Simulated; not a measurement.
## ZrSe2: single-point calculation

The run: single-point calculation of ZrSe2 (P-3m1, 3 atoms in the cell). Method and program: DFT, r2SCAN, plane waves, PAW, Ueff = 3 eV on Zr d, no spin polarisation.

The structure was built on a prototype by a generator; it need not be a known phase. Figures and captions count atoms from 1; the log counts them from 0 in places.

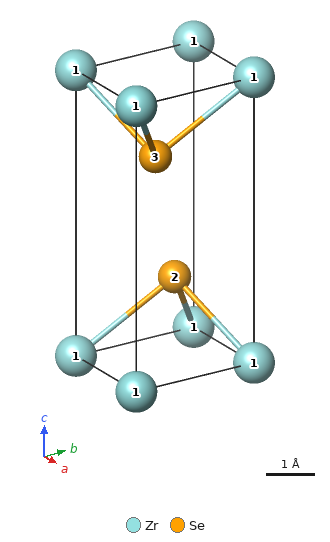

**Figure 1.** The input geometry (ball-and-stick view of the cell of the calculation, seen slightly off an axis; atoms are numbered from 1 in the order of the input).

### The input
```yaml
crystal:
  lattice:
    - [3.811391462347, -2.88674778575e-11, 0.0]
    - [-1.905695731148, 3.300761830174, 0.0]
    - [0.0, 0.0, 6.1485654722]
  atoms:
    - { symbol: Zr, position: [0.0, 0.0, 0.0] }
    - { symbol: Se, position: [0.3333333333333, 0.6666666666667, 0.252] }
    - { symbol: Se, position: [0.6666666666667, 0.3333333333333, 0.748] }
basis:
  ecutwfc: 500
  ecutrho_ratio: 4
kpoints:
  mp_grid: { grid: [10, 10, 6] }
hamiltonian:
  xc: r2scan
  hubbard: { sites: [{ species: Zr, l: d, u_eff: 3.0 }], double_counting: fll }
scf:
  occupations: { method: gaussian, width: 0.05 }
output:
  forces: true
  stress: true
  write_density: true
  write_potential: true
  elf: true
  volumetric_format: npy
```

Launch command:
```bash
dft run input.yaml --threads 4 --pin off --max-ram 9216MiB --backend cpu --events-out ev --progress --plain --runs-dir out
```

### The program's output
```
Zr: projections on atomic orbitals take those of the free atom [Ar 3d10] 4s2 4p6 4d2 5s2, of charge +0.00 (hamiltonian.pseudopotentials.projection_atoms); the dataset's partial waves leave at most 4.4e-6 of an orbital's norm unspanned inside its sphere
Se: projections on atomic orbitals take those of the free atom [Ar] 3d10 4s2 4p4, of charge +0.00 (hamiltonian.pseudopotentials.projection_atoms); the dataset's partial waves leave at most 2.3e-6 of an orbital's norm unspanned inside its sphere
Engine: dft, x86_64-unknown-linux-gnu
Pseudopotentials: kind: paw
Pseudopotential: Zr, paw, valence charge 12, recommended cutoff 500 eV (meta_gga), Zr.paw
Pseudopotential: Se, paw, valence charge 16, recommended cutoff 500 eV (meta_gga), Se.paw
Functional definition: r2SCAN
  parameter k0 = 0.174
  parameter k1 = 0.065
  parameter a1 = 4.9479
  exchange = r2scan_x(k0 = k0, k1 = k1, a1 = a1)
  correlation = r2scan_c
Crystal: 3 atoms, lattice volume = 77.352 Å³
Basis set: ecut = 500 eV, 1949 PW (Γ), exchange–correlation on 120×120×180 points (64 copies of the dense FFT grid, shifted against one another)
Bands: 27, of which v1, the nominal top of the filled ones, is band 22 counted from 1 (21 counted from 0)
Symmetry: 12 space group operations
Space group: P-3m1 (ITA 164), of the structure as read, at distance tolerance 4.3e-5 Å
k-points: 72 of 600
Non-local potential: Zr, projectors of the file, l = 0: 3, l = 1: 2, l = 2: 2, l = 3: 2
Non-local potential: Se, projectors of the file, l = 0: 2, l = 1: 2, l = 2: 3, l = 3: 1
PAW form: soft (Blöchl's): semilocal exchange-correlation on the pseudo side does not see the compensation charge
PAW frozen core: Zr, regenerated for the run's functional (the file was generated under x = pbe(κ = 0.804, μ = 0.2195149727645171), c = pbe(β = 0.06672455060314922))
PAW frozen core: Se, regenerated for the run's functional (the file was generated under x = pbe(κ = 0.804, μ = 0.2195149727645171), c = pbe(β = 0.06672455060314922))
PAW one-centre angular grid: Zr, 590 points (default); XC on 160 Gauss nodes
PAW one-centre angular grid: Se, 590 points (default); XC on 160 Gauss nodes
Initial density: superposition of atomic densities (chi_scale 0.1, normalization cell, long waves of neutral atoms under a Hubbard term (reshape's long-wave potential 0.07 eV rms, cloud 2.95 Å wide))
Initial wavefunctions: pseudopotential atomic-orbital guess
Functional: x = r2scan, c = r2scan; τ floored in thin density (d = 2e-4 eV/Å³)
SCF iter   1: F=—  HF=-15153.847910 eV  |F-HF|=—  |Δ(HF+E_count)|=         —  Δρ=4.62e-2  dr2=5.05e0  dr2_τ=7.58e-2  ethr=3.10e-3  ⟨swp⟩=5.9  Hψ=7509  notcnv=0
preconditioner: auto → Resta (q_TF=auto, 2.483 Å⁻¹)  ε∞=5.5  [insulator: Δε(μ)=0.214 eV  Ē_g=7.918 eV  σ=0.050 eV  W_gap=1.00  n_scr=22 (ndim 8)  ℏωp=16.9 eV  f_vac=0.027  D(μ)=0.00/eV (n_scr^D=0)  ε∞_Penn≈5.5]
SCF iter   2: F=—  HF=-15153.296543 eV  |F-HF|=—  |Δ(HF+E_count)|=   5.51e-1  Δρ=2.40e-2  dr2=6.38e-1  dr2_τ=2.89e-2  ethr=3.10e-3  ⟨swp⟩=2.2  Hψ=3006  notcnv=0  defer=68
SCF iter   3: F=—  HF=-15153.292734 eV  |F-HF|=—  |Δ(HF+E_count)|=   3.81e-3  Δρ=1.09e-2  dr2=1.02e-1  dr2_τ=9.66e-3  ethr=1.45e-3  ⟨swp⟩=2.0  Hψ=2690  notcnv=0  defer=68
SCF iter   4: F=—  HF=-15153.310947 eV  |F-HF|=—  |Δ(HF+E_count)|=   1.82e-2  Δρ=2.77e-3  dr2=7.00e-3  dr2_τ=2.06e-4  ethr=2.31e-4  ⟨swp⟩=3.2  Hψ=3683  notcnv=0  defer=68
SCF iter   5: F=—  HF=-15153.311020 eV  |F-HF|=—  |Δ(HF+E_count)|=   7.27e-5  Δρ=1.08e-3  dr2=1.00e-3  dr2_τ=4.66e-5  ethr=1.59e-5  ⟨swp⟩=2.1  Hψ=3474  notcnv=0  defer=68
SCF iter   6: F=—  HF=-15153.311350 eV  |F-HF|=—  |Δ(HF+E_count)|=   3.30e-4  Δρ=3.07e-4  dr2=8.27e-5  dr2_τ=2.06e-6  ethr=2.27e-6  ⟨swp⟩=3.0  Hψ=3388  notcnv=0  defer=68
SCF iter   7: F=—  HF=-15153.311398 eV  |F-HF|=—  |Δ(HF+E_count)|=   4.79e-5  Δρ=5.14e-5  dr2=2.39e-6  dr2_τ=7.72e-8  ethr=1.88e-7  ⟨swp⟩=2.0  Hψ=2517  notcnv=0  defer=66
SCF iter   8: F=—  HF=-15153.311400 eV  |F-HF|=—  |Δ(HF+E_count)|=   2.12e-6  Δρ=1.40e-5  dr2=2.07e-7  dr2_τ=1.30e-8  ethr=5.42e-9  ⟨swp⟩=2.6  Hψ=3402  notcnv=0  defer=66
SCF iter   9: F=-15153.311400 eV  HF=-15153.311400 eV  |F-HF|=4.69e-9  |Δ(HF+E_count)|=   1.30e-7  Δρ=3.45e-6  dr2=1.30e-8  dr2_τ=1.89e-10  ethr=2.27e-10  ⟨swp⟩=13.6  Hψ=12857  notcnv=0
SCF 1 converged in 9 iterations: F = -15153.311400 eV  dr2 = 1.30e-8
  greatest PAW one-centre occupation: 1.000 electrons in one spin orbital (limit 2), on the Se atom at site 2 (counted from 0), in its partial waves of l = 2
```

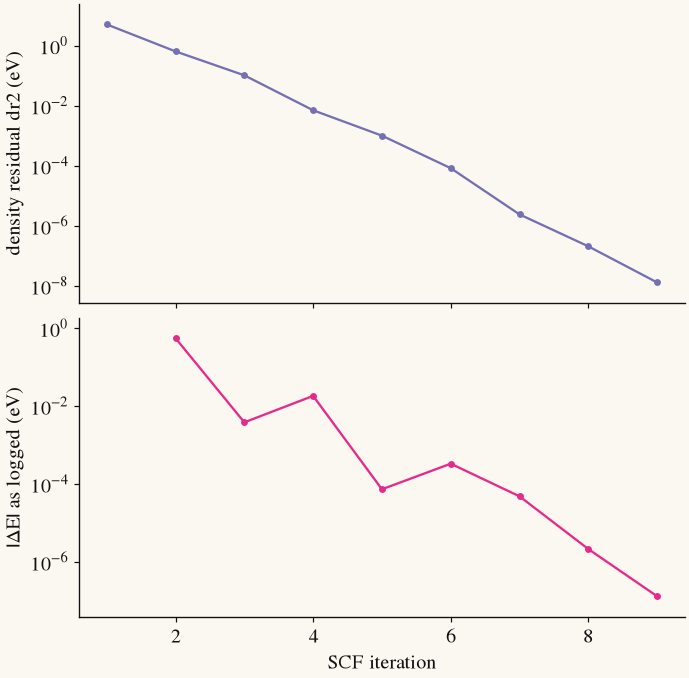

**Figure 2.** Convergence of the self-consistent field: density residual dr2 and size of the energy change against the SCF iteration. The residual falls at every step.

```
SCF converged after 9 iterations
Free energy (F): -15153.311400 eV
Harris-Foulkes:  -15153.311400 eV  (|F-HF|=4.69e-9)
Internal energy: -15153.311400 eV  (E = F + TS)
E sigma→0 (E₀):  -15153.311400 eV
Fermi energy:    9.237259 eV
--- Per-component energies (eV) ---
  E_band       = -930.004827
  E_kinetic    = 570.686618
  E_local      = -5869.232309  (includes V_loc(G=0)·N_el)
  E_nonlocal   = -1115.282155
  E_hartree    = 2774.017477
  E_xc         = -354.472562
  E_vxc        = -424.839781  (∫ρ·V_xc dr)
  E_hubbard    = 2.587888  (on-site DFT+U / exact-exchange correction)
  E_vhub       = 1.474538  (the Hubbard potential's part of the band-sum identity)
  E_paw        = -6818.684266  (= ΣΔE_a)
  E_vpaw       = 336.592024  (= ΣTr[D̂ρ^β])
  E_aug_tail   = -0.000406  (compensation charges beyond the density's cutoff)
  E_vtau       = 22.560035  (kinetic-family band-sum trace: ∫τ·v_τ [+ j·A + Jᵃ·Aᵃ] dr)
  E_ewald      = -4339.237403
  E_core_change = -3.694282  (= ΣΔE_core)
  E_smearing   = -0.000000  (= −TS)
  E_closure    = -0.000000  (closes the sum)
  Σ components = -15153.311400   (vs F -15153.311400, Δ=0.00e0)
--- Forces (eV/Å), atoms counted from 1 ---
  atom   1  Zr     0.00000000    -0.00000000     0.00000000
  atom   2  Se     0.00000000    -0.00000000     0.22588328
  atom   3  Se    -0.00000000     0.00000000    -0.22588328
  max |Σ_I F_I| component: 4.63e-18 eV/Å
--- Stress (GPa, compression-positive) ---
        3.596481       0.000000      -0.000000
       -0.000000       3.596481       0.000000
       -0.000000       0.000000       2.911167
  P = ⅓ Tr σ = 3.3680 GPa (33.680 kbar)
--- Band table (eV; the first three rows and the last of 72) ---
  k-point 0: bands = ["-43.2170", "-38.8597", "-38.8597", "-38.8596", "-38.8596", "-38.8520", "-38.8520", "-38.8519", "-38.8519", "-38.8512", "-38.8512", "-20.5104", "-20.4067", "-20.4067", "-5.0972", "-3.7413", "3.9874", "5.7609", "5.7609", "8.4825", "8.4825", "8.6440", "10.4945", "10.4945", "11.0149", "13.1378", "13.1378"]
  k-point 1: bands = ["-43.2169", "-38.8598", "-38.8598", "-38.8594", "-38.8594", "-38.8520", "-38.8520", "-38.8519", "-38.8519", "-38.8512", "-38.8511", "-20.5104", "-20.4067", "-20.4067", "-5.0430", "-3.8266", "4.2000", "5.7732", "5.7732", "8.1402", "8.4373", "8.4373", "10.4894", "10.4894", "11.1657", "13.2330", "13.2330"]
  k-point 2: bands = ["-43.2165", "-38.8599", "-38.8599", "-38.8593", "-38.8593", "-38.8520", "-38.8520", "-38.8518", "-38.8518", "-38.8513", "-38.8511", "-20.5106", "-20.4067", "-20.4067", "-4.9067", "-4.0235", "4.7623", "5.7986", "5.7986", "7.1633", "8.3489", "8.3489", "10.4782", "10.4782", "11.3199", "13.4321", "13.4321"]
  k-point 71: bands = ["-43.2063", "-38.8598", "-38.8595", "-38.8595", "-38.8571", "-38.8519", "-38.8519", "-38.8518", "-38.8517", "-38.8508", "-38.8507", "-20.5413", "-20.5067", "-20.4627", "-3.8607", "-3.7800", "4.6936", "4.9110", "5.4279", "6.0565", "6.5871", "6.6389", "11.1631", "11.4291", "11.8451", "13.2596", "13.8456"]
Occupation matrices written to [file]
```

### File v_z.tsv
```
# z_ang	v_es[eV]	v_tot[eV]
# format = dft-planar-average/11
# xc	r2scan
# density_cutoff_ev	2000
# datasets	Zr=:simpson_from_first_knot:soft:shift=0	Se=:simpson_from_first_knot:soft:shift=0
# lattice	3.811391462	-0.000000000	0.000000000
# lattice	-1.905695731	3.300761830	0.000000000
# lattice	0.000000000	0.000000000	6.148565472
# sites	3
# site	40	0.000000000	0.000000000	0.000000000
# site	34	0.000000000	2.200507887	1.549438499
# site	34	1.905695731	1.100253943	4.599126973
0.000000	-4.456822e0	-1.650578e1
0.136635	-4.039138e0	-1.610741e1
0.273270	-2.868105e0	-1.499135e1
0.409904	-1.165873e0	-1.331326e1
0.546539	6.783886e-1	-1.124690e1
0.683174	2.134097e0	-9.515031e0
0.819809	3.064965e0	-8.330027e0
0.956444	3.742581e0	-7.508053e0
1.093078	4.401669e0	-6.946324e0
1.229713	5.040240e0	-6.489335e0
1.366348	5.605395e0	-6.029595e0
1.502983	6.095192e0	-5.481776e0
1.639617	6.533920e0	-4.818360e0
1.776252	6.962502e0	-4.002312e0
1.912887	7.440026e0	-2.987381e0
2.049522	8.059511e0	-1.734398e0
2.186157	8.981566e0	-9.109502e-2
2.322791	1.027948e1	2.004265e0
2.459426	1.167637e1	4.174643e0
2.596061	1.270021e1	5.921678e0
2.732696	1.328155e1	7.136270e0
2.869331	1.361183e1	7.992731e0
3.005965	1.376416e1	8.563953e0
3.142600	1.376416e1	8.563953e0
3.279235	1.361183e1	7.992731e0
3.415870	1.328155e1	7.136270e0
3.552504	1.270021e1	5.921678e0
3.689139	1.167637e1	4.174643e0
3.825774	1.027948e1	2.004265e0
3.962409	8.981566e0	-9.109502e-2
4.099044	8.059511e0	-1.734398e0
4.235678	7.440026e0	-2.987381e0
4.372313	6.962502e0	-4.002312e0
4.508948	6.533920e0	-4.818360e0
4.645583	6.095192e0	-5.481776e0
4.782218	5.605395e0	-6.029595e0
4.918852	5.040240e0	-6.489335e0
5.055487	4.401669e0	-6.946324e0
5.192122	3.742581e0	-7.508053e0
5.328757	3.064965e0	-8.330027e0
5.465392	2.134097e0	-9.515031e0
5.602026	6.783886e-1	-1.124690e1
5.738661	-1.165873e0	-1.331326e1
5.875296	-2.868105e0	-1.499135e1
6.011931	-4.039138e0	-1.610741e1
```

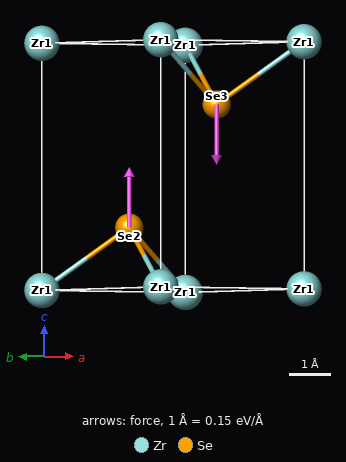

**Figure 3.** Forces on the atoms as pink arrows (ball-and-stick view of the cell of the calculation, seen at an oblique angle; atoms are numbered from 1 in the order of the input). The largest act on Se2, Se3 (0.23 eV/Å). The geometry is not a stationary point of this energy.

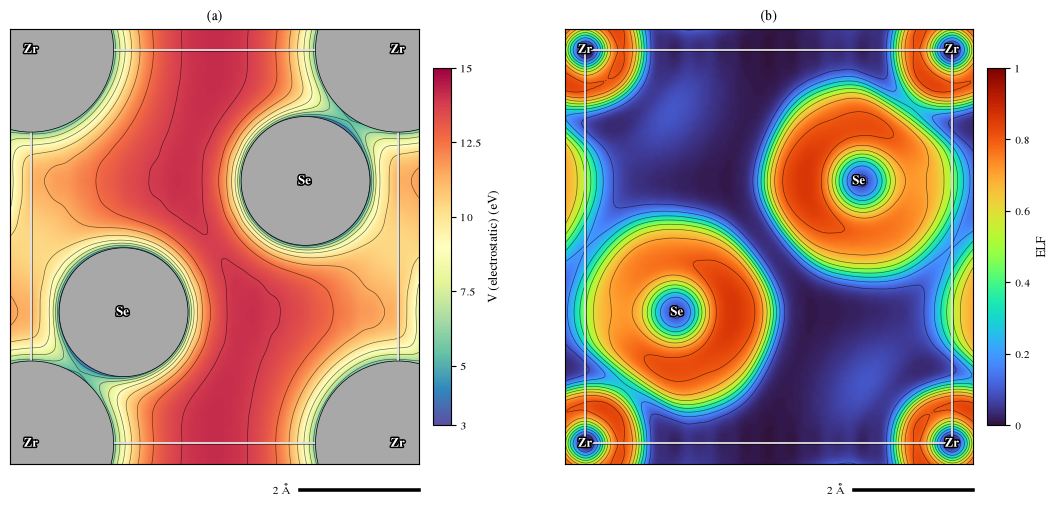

**Figure 4.** (a) electrostatic potential (local pseudopotential plus Hartree) felt by an electron; (b) ELF on the (110) plane of the conventional cell. Grey discs, where drawn, cover atomic cores. Atoms in the plane: Zr and Se. Zr–Se (2.69 Å): the ELF is about 0.50 at the midpoint. The strong features right at Zr lie inside the PAW spheres (semicore, d or f shells) and say nothing about bonding. Outside the cores the potential energy rises away from the atoms and is highest about 2.3 Å from the nearest atoms; outside the discs it spans about 11 eV, and its zero is arbitrary. Core electrons are frozen (PAW), so the fields are smoothed inside the atomic spheres.

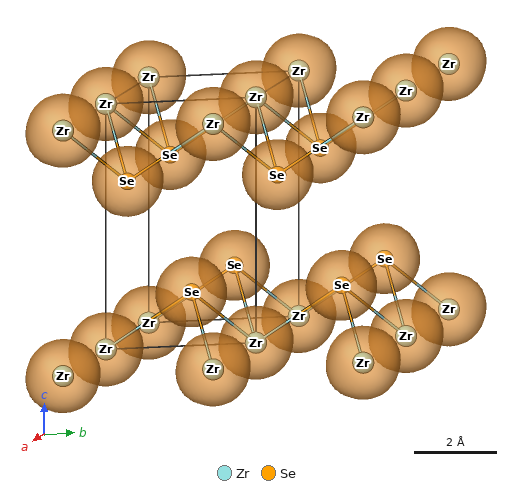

**Figure 5.** Isosurface of the valence electron density at 0.8 e/Å³ (orange), seen slightly off an axis. Sticks mark near contacts. The outline is the cell set on symmetry axes. At this value the density breaks into separate islands; it holds about 70 % of the electrons treated as valence (semicore included). It is pinched off along the Zr–Se (2.69 Å) contacts. On the grid the lowest density along these lines, outside the cores, is 0.4 e/Å³ (Zr–Se, 2.69 Å).

### Summary

```tsv
quantity	value
outcome	converged
space group (tolerance 0.01 Å)	P-3m1 (164)
electrons treated	44
free energy	−15153.3114 eV
Fermi energy	9.237 eV
gap on the k-point mesh	1.19 eV
pressure	3.37 GPa
largest force (length of the vector)	0.226 eV/Å
hardware	4 threads of Intel Xeon (Sapphire Rapids), 32 GiB of memory available, shared host
wall time	4.5 s (CPU time 17 s)
peak memory	0.83 GiB
```

### Remarks

Settings chosen away from the usual ones: hamiltonian.hubbard = {"sites": [{"species": "Zr", "l": "d", "u_eff": 3.0}], "double_counting": "fll"}.
